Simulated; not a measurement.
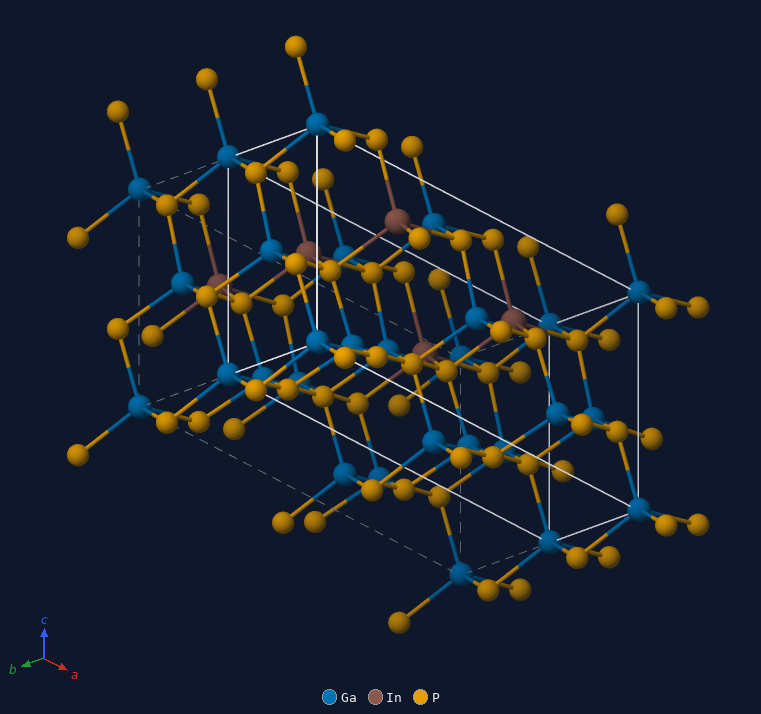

Drawn in the ball-and-stick manner and seen from a general direction. A block of 1×2×1 cells is shown, with one conventional unit cell in solid outline. Some neighbours outside the box are added.

InGa3P4, space group Cm (No. 8), a = 13.05 Å, b = 3.93 Å, c = 6.83 Å, α = 90.00°, β = 99.92°, γ = 90.00°.

All computed values are from the program, difference of finished runs, DFT, HSE06, plane waves, PAW. Settings: a plane-wave cutoff of 420 eV.

Is the electronic structure metallic or gapped?

A semiconductor at this level, with a gap of 2.04 eV.

The structure was taken from a structure type filled with these elements by a generator (whether the compound takes this form wasn't checked). Earlier steps of the study may have refined or changed the cell and positions. It was run through an electronic-structure code as a DFT input.
